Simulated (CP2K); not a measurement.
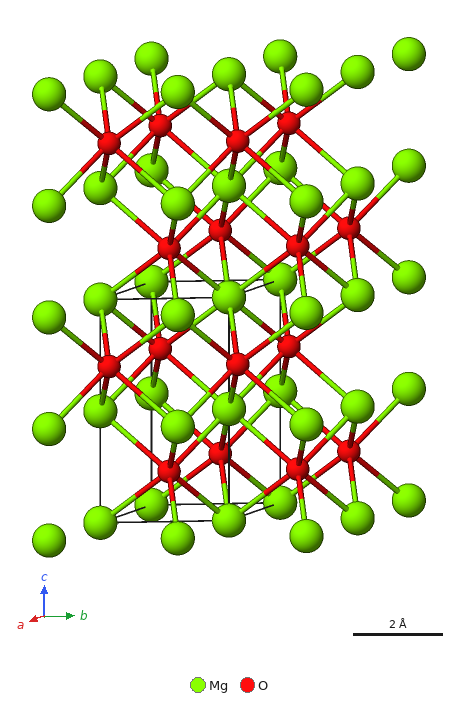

Fig. 1: The structure (ball-and-stick view of the cell of the calculation, repeated 2 × 2 × 2, seen slightly off an axis). An atom can appear more than once, as a periodic image.

## Single-point calculation of MgO

System: MgO (4 atoms in the cell).
Method: DFT, PBE, Gaussian and plane waves, basis DZVP-MOLOPT-SR-GTH, GTH potentials (CP2K 2026.2).

The structure was built on a prototype by a generator. The geometry comes from this level: r2SCAN.

Input
```
&GLOBAL
 PROJECT run
 RUN_TYPE ENERGY_FORCE
 PRINT_LEVEL LOW
&END GLOBAL
&FORCE_EVAL
 METHOD QS
 STRESS_TENSOR ANALYTICAL
 &DFT
  BASIS_SET_FILE_NAME BASIS_MOLOPT
  POTENTIAL_FILE_NAME GTH_POTENTIALS
  &QS
   EXTRAPOLATION USE_GUESS
  &END QS
  &MGRID
   CUTOFF 700
   REL_CUTOFF 50
  &END MGRID
  &XC
   &XC_FUNCTIONAL PBE
   &END XC_FUNCTIONAL
  &END XC
  &KPOINTS
   SCHEME MONKHORST-PACK 5 5 5
   SYMMETRY F
   FULL_GRID F
  &END KPOINTS
  &SCF
   ADDED_MOS 10
   EPS_SCF 1e-6
   MAX_SCF 80
   &DIAGONALIZATION
   &END DIAGONALIZATION
   &MIXING
    METHOD BROYDEN_MIXING
    ALPHA 0.3
   &END MIXING
   &SMEAR
    METHOD FERMI_DIRAC
    ELECTRONIC_TEMPERATURE [K] 232
   &END SMEAR
   &PRINT
    &ITERATION_INFO
    &END ITERATION_INFO
   &END PRINT
  &END SCF
  &PRINT
   &BAND_STRUCTURE
    FILE_NAME bands.bs
    ADDED_MOS 6
    &KPOINT_SET
     UNITS B_VECTOR
     SPECIAL_POINT 0.00000000 0.00000000 0.00000000
     NPOINTS 0
    &END KPOINT_SET
    &KPOINT_SET
     UNITS B_VECTOR
     SPECIAL_POINT 0.50000000 0.00000000 0.00000000
     NPOINTS 0
    &END KPOINT_SET
    &KPOINT_SET
     UNITS B_VECTOR
     SPECIAL_POINT 0.33333333 0.33333333 0.00000000
     NPOINTS 0
    &END KPOINT_SET
    &KPOINT_SET
     UNITS B_VECTOR
     SPECIAL_POINT 0.00000000 0.00000000 0.50000000
     NPOINTS 0
    &END KPOINT_SET
    &KPOINT_SET
     UNITS B_VECTOR
     SPECIAL_POINT 0.50000000 0.00000000 0.50000000
     NPOINTS 0
    &END KPOINT_SET
    &KPOINT_SET
     UNITS B_VECTOR
     SPECIAL_POINT 0.33333333 0.33333333 0.50000000
     NPOINTS 0
    &END KPOINT_SET
   &END BAND_STRUCTURE
  &END PRINT
 &END DFT
 &SUBSYS
  &CELL
   A 2.92305530 0.00000000 0.00000000
   B -1.46152765 2.53144014 0.00000000
   C 0.00000000 0.00000000 5.09210165
  &END CELL
  &COORD
   SCALED
   Mg 0.00000000 -0.00000000 0.00000000
   Mg 0.00000000 -0.00000000 0.50000000
   O 0.33333333 0.66666667 0.25000000
   O 0.66666667 0.33333333 0.75000000
  &END COORD
  &KIND Mg
   BASIS_SET DZVP-MOLOPT-SR-GTH
   POTENTIAL GTH-PBE
  &END KIND
  &KIND O
   BASIS_SET DZVP-MOLOPT-SR-GTH
   POTENTIAL GTH-PBE
  &END KIND
 &END SUBSYS
 &PRINT
  &STRESS_TENSOR
  &END STRESS_TENSOR
  &FORCES
  &END FORCES
 &END PRINT
&END FORCE_EVAL
```

Hardware: 2 threads of Arm Neoverse V2, 24 GiB of memory available, shared host.

Run as:
```bash
cp2k.psmp -i run.inp
```

Output
```
qisf1l

 CP2K| version string:                                       CP2K version 2026.2
 CP2K|            -lib tblite libvori libbqb
 CP2K| Input file name                                                   run.inp

 GLOBAL| Force Environment number                                              1
 GLOBAL| Cholesky decomposition library                                ScaLAPACK
 GLOBAL| Direct generalized diagonalization requested                          F
 GLOBAL| Matrix multiplication library                                 ScaLAPACK

 GENERATE|  Preliminary Number of Bonds generated:                             0
 GENERATE|  Achieved consistency in connectivity generation.

 *******************************************************************************
 *******************************************************************************
 **                                                                           **
 **     #####                         ##              ##                      **
 **    ##   ##            ##          ##              ##                      **
 **   ##     ##                       ##            ######                    **
 **   ##     ##  ##   ##  ##   #####  ##  ##   ####   ##    #####    #####    **
 **   ##     ##  ##   ##  ##  ##      ## ##   ##      ##   ##   ##  ##   ##   **
 **   ##  ## ##  ##   ##  ##  ##      ####     ###    ##   ######   ######    **
 **    ##  ###   ##   ##  ##  ##      ## ##      ##   ##   ##       ##        **
 **     #######   #####   ##   #####  ##  ##  ####    ##    #####   ##        **
 **           ##                                                    ##        **
 **                                                                           **
 **                                                ... make the atoms dance   **
 **                                                                           **
 **                      J. Chem. Phys. 152, 194103 (2020)                    **
 **                                                                           **
 *******************************************************************************

 TOTAL NUMBERS AND MAXIMUM NUMBERS

  Total number of            - Atomic kinds:                                   2
                             - Atoms:                                          4
                             - Shell sets:                                     4
                             - Shells:                                        20
                             - Primitive Cartesian functions:                 24
                             - Cartesian basis functions:                     46
                             - Spherical basis functions:                     44

  Maximum angular momentum of- Orbital basis functions:                        2
                             - Local part of the GTH pseudopotential:          2
                             - Non-local part of the GTH pseudopotential:      1

 SCF PARAMETERS         Density guess:                                    ATOMIC
                        --------------------------------------------------------
                        max_scf:                                              80
                        max_scf_history:                                       0
                        max_diis:                                              4
                        --------------------------------------------------------
                        eps_scf:                                        1.00E-06
                        eps_scf_history:                                0.00E+00
                        eps_diis:                                       1.00E-01
                        eps_eigval:                                     1.00E-05
                        --------------------------------------------------------
                        level_shift [a.u.]:                             0.000000
                        added MOs                                        10    0
                        --------------------------------------------------------
                        Mixing method:                            BROYDEN_MIXING
                                                charge density mixing in g-space
                        --------------------------------------------------------
                        Smear method:                                FERMI_DIRAC
                        Electronic temperature [K]:                        232.0
                        Electronic temperature [a.u.]:                  7.35E-04
                        Accuracy threshold:                             1.00E-10
                        --------------------------------------------------------
                        No outer SCF

 Extrapolation method: initial_guess

 Number of electrons:                                                         32
 Number of occupied orbitals:                                                 16
 Number of molecular orbitals:                                                26

 Number of orbital functions:                                                 44
 Number of independent orbital functions:                                     44

 SCF WAVEFUNCTION OPTIMIZATION

  ------------------------------------------------------------------------------
     1 NoMix/Diag. 0.30E+00    0.7     1.88007712      -159.4423213247 -1.59E+02
     2 Broy./Diag. 0.30E+00    0.9     0.23769398      -155.8923284115  3.55E+00
     3 Broy./Diag. 0.30E+00    0.9     0.08187061      -158.3778779322 -2.49E+00
     4 Broy./Diag. 0.30E+00    0.9     0.00754824      -158.8585293419 -4.81E-01
     5 Broy./Diag. 0.30E+00    0.9     0.00448491      -158.7934997980  6.50E-02
     6 Broy./Diag. 0.30E+00    0.8     0.00015127      -158.8352989279 -4.18E-02
     7 Broy./Diag. 0.30E+00    0.8     0.00021950      -158.8420024269 -6.70E-03
     8 Broy./Diag. 0.30E+00    0.8     0.00001782      -158.8417891750  2.13E-04
     9 Broy./Diag. 0.30E+00    0.8     0.00001733      -158.8412587361  5.30E-04
    10 Broy./Diag. 0.30E+00    0.9     0.00000103      -158.8410811034  1.78E-04
    11 Broy./Diag. 0.30E+00    0.8     0.00000089      -158.8410913829 -1.03E-05

  *** SCF run converged in    11 steps ***

  Electronic density on regular grids:        -31.9999998680        0.0000001320
  Core density on regular grids:               31.9999999996       -0.0000000004
  Total charge density on r-space grids:        0.0000001316
  Total charge density g-space grids:           0.0000001316

  Overlap energy of the core charge distribution:               0.00000000000000
  Self energy of the core charge distribution:               -375.74582457374703
  Core Hamiltonian energy:                                    110.71442132863180
  Hartree energy:                                             130.76890585841358
  Exchange-correlation energy:                                -24.57859399618724
  Electronic entropic energy:                                  -0.00000000000000
  Fermi energy:                                                 0.39616771344676

  Total energy:                                              -158.84109138288892
  Total energy (extrapolated to T->0):                       -158.84109138288892

 KPOINTS| Band Structure Calculation
 KPOINTS| Number of k-point sets                                               6
 KPOINTS| Number of added MOs/bands                                            6
 KPOINTS| Number of k-points in set    1                                       1
 KPOINTS| In units of b-vector [2pi/Bohr]
 KPOINTS| Special point     1 not specifi     0.000000     0.000000     0.000000
 KPOINTS| Time for k-point line                                            0.005
 KPOINTS| Number of k-points in set    2                                       1
 KPOINTS| In units of b-vector [2pi/Bohr]
 KPOINTS| Special point     1 not specifi     0.500000     0.000000     0.000000
 KPOINTS| Time for k-point line                                            0.005
 KPOINTS| Number of k-points in set    3                                       1
 KPOINTS| In units of b-vector [2pi/Bohr]
 KPOINTS| Special point     1 not specifi     0.333333     0.333333     0.000000
 KPOINTS| Time for k-point line                                            0.005
 KPOINTS| Number of k-points in set    4                                       1
 KPOINTS| In units of b-vector [2pi/Bohr]
 KPOINTS| Special point     1 not specifi     0.000000     0.000000     0.500000
 KPOINTS| Time for k-point line                                            0.005
 KPOINTS| Number of k-points in set    5                                       1
 KPOINTS| In units of b-vector [2pi/Bohr]
 KPOINTS| Special point     1 not specifi     0.500000     0.000000     0.500000
 KPOINTS| Time for k-point line                                            0.004
 KPOINTS| Number of k-points in set    6                                       1
 KPOINTS| In units of b-vector [2pi/Bohr]
 KPOINTS| Special point     1 not specifi     0.333333     0.333333     0.500000
 KPOINTS| Time for k-point line                                            0.005

 ENERGY| Total FORCE_EVAL ( QS ) energy [hartree]           -158.841095824205780

 FORCES| Atomic forces [hartree/bohr]
 FORCES|   Atom     x               y               z               |f|
 FORCES|      1 -1.52073369E-14  4.57311940E-15 -1.56077309E-14   2.22660680E-14
 FORCES|      2 -3.31388577E-14  5.97913399E-15 -6.64778548E-15   3.43238544E-14
 FORCES|      3 -2.71360610E-05  1.56857442E-05 -8.74218486E-04   8.74780184E-04
 FORCES|      4  2.71360610E-05 -1.56857442E-05  8.74218486E-04   8.74780184E-04
 FORCES| Sum    -6.27146921E-14  1.78258761E-15  1.29974156E-15
 FORCES| Total atomic force                                       6.27534824E-14

 STRESS| Analytical stress tensor [bar]
 STRESS|                        x                   y                   z
 STRESS|      x        8.96696648370E+04  -2.77948985928E+03  -5.74888263293E+00
 STRESS|      y       -2.77948985928E+03   8.64600947205E+04   3.31903607445E+00
 STRESS|      z       -5.74888263293E+00   3.31903607445E+00   1.08648379552E+05
 STRESS| 1/3 Trace                                             9.49260463698E+04
 STRESS| Determinant                                           8.41494967450E+14

 STRESS| Eigenvectors and eigenvalues of the analytical stress tensor [bar]
 STRESS|                        1                   2                   3
 STRESS| Eigenvalues   8.48553784217E+04   9.12743785995E+04   1.08648382088E+05
 STRESS|      x           0.499994644047      0.866028432810     -0.000330889706
 STRESS|      y           0.866028496023     -0.499994607553      0.000191035042
 STRESS|      z           0.000000001291      0.000382076413      0.999999927009
```

Results in brief

| quantity | value |
| --- | --- |
| outcome | converged |
| space group (tolerance 0.01 Å) | P6₃/mmc (194) |
| electrons treated | 32 |
| free energy | −4322.2864 eV |
| band gap | 4.31 eV |
| pressure | 9.49 GPa |
| largest force (length of the vector) | 0.045 eV/Å |
| wall time | 11 s (CPU time 19 s) |
| peak memory | 0.28 GiB |

The k-point mesh may be coarse for a cell of this size, so the results may not be converged.
